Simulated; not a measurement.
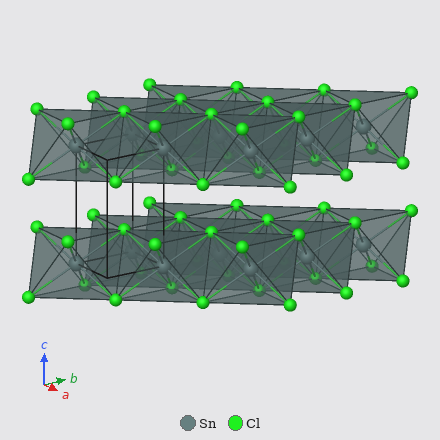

Polyhedra are drawn about Sn (bonds: Cl–Sn below 3.2 Å); other atoms are plain spheres.

System SnCl₂ (space group P-3m1, No. 164); source of the atomic positions: the input geometry of an electronic-structure calculation (not necessarily at equilibrium); the starting structure was generated, so it need not be a known form of this composition.

Sharing among the drawn polyhedra:

```csv
site,polyhedron,corner-sharing neighbours,edge-sharing,face-sharing,bond (Å)
Sn,SnCl6 octahedron,0,6,0,2.86
```

They form layers of edge-sharing octahedra parallel to (001).

Cost: the HSE06 single point behind this (3 atoms in its input) took 55 s (wall time) on 4 threads (processor not recorded). The program was a development build.
